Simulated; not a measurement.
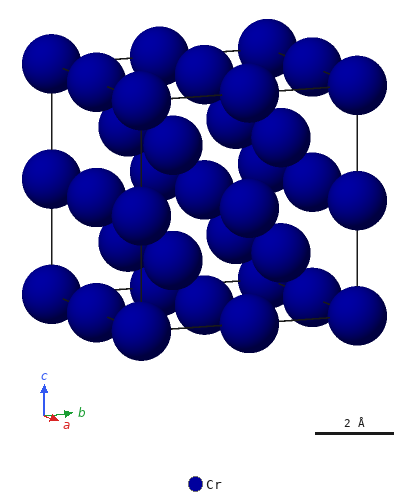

Starting frame of a dynamics run of a 16-atom cell of Cr. The cell was cut from the bcc crystal. The picture is a spheres-only view of the simulation cell, seen slightly off an axis.

Level of theory: DFT PBE-D3(BJ), scalar-relativistic, plane waves, PAW.

Input file:
```yaml
crystal:
  lattice:
    - [6.034692, 0.0, 0.0]
    - [0.0, 6.034692, 0.0]
    - [0.0, 0.0, 6.034692]
  atoms:
    - { symbol: Cr, position: [0.0, 0.0, 0.0] }
    - { symbol: Cr, position: [0.5, 0.0, 0.0] }
    - { symbol: Cr, position: [0.0, 0.5, 0.0] }
    - { symbol: Cr, position: [0.0, 0.0, 0.5] }
    - { symbol: Cr, position: [0.25, 0.25, 0.25] }
    - { symbol: Cr, position: [0.5, 0.5, 0.0] }
    - { symbol: Cr, position: [0.5, 0.0, 0.5] }
    - { symbol: Cr, position: [0.75, 0.25, 0.25] }
    - { symbol: Cr, position: [0.0, 0.5, 0.5] }
    - { symbol: Cr, position: [0.25, 0.75, 0.25] }
    - { symbol: Cr, position: [0.25, 0.25, 0.75] }
    - { symbol: Cr, position: [0.5, 0.5, 0.5] }
    - { symbol: Cr, position: [0.75, 0.75, 0.25] }
    - { symbol: Cr, position: [0.75, 0.25, 0.75] }
    - { symbol: Cr, position: [0.25, 0.75, 0.75] }
    - { symbol: Cr, position: [0.75, 0.75, 0.75] }
basis:
  ecutwfc: 420.0
kpoints:
  mp_grid: { grid: [2, 2, 2] }
hamiltonian:
  xc: pbe
  dispersion: d3bj
scf:
  occupations: { method: fermi_dirac, width: 0.17 }
  lower_state_search: "off"
md:
  timestep: 3
  n_steps: 110
  ensemble: nvt_langevin
  temperature: 2000.0
  initial_velocities: maxwell_boltzmann
  seed: 842503
  friction: 0.005
```

Run as
```bash
dft run input.yaml --threads 2 --pin off --max-ram 5120MiB --backend cpu --events-out ev --progress --plain --runs-dir out
```

Q: Predict how the run goes.

A: The mean temperature in the second half is 1640 K (standard deviation 449 K). The potential energy in the second half lies on average 222 meV per atom above the first frame. Root-mean-square distances from the starting positions over the second half, with the common drift of all atoms taken out: Cr 0.28 Å. That is small against the typical shortest distance between atoms in the first frame, about 2.6 Å: the atoms vibrate about their sites and the arrangement holds.

Along the run (each row but the first and the last is the mean over the interval that it begins):

| time (fs) | potential energy (meV/atom) | T (K) |
| --- | --- | --- |
| 0.0 | 0.0 | 1875 |
| 33.0 | 195.4 | 721 |
| 66.0 | 151.6 | 1450 |
| 99.0 | 162.8 | 1725 |
| 132.0 | 207.7 | 1764 |
| 165.0 | 296.1 | 1235 |
| 198.0 | 211.6 | 2191 |
| 231.0 | 198.5 | 2003 |
| 264.0 | 229.3 | 1354 |
| 297.0 | 182.2 | 1420 |
| 330.0 | 153.3 | 1626 |

The paths of the atoms:

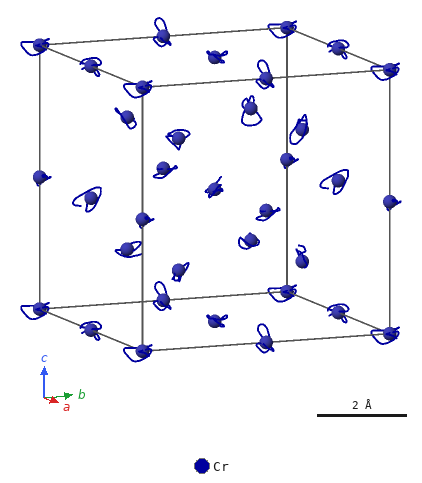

Limits of the set-up: the k-point mesh may be coarse for a cell with partly filled bands.

Cost: 16 min on 2 threads of Arm Neoverse V1, with other jobs on the host, peak memory 0.99 GiB.
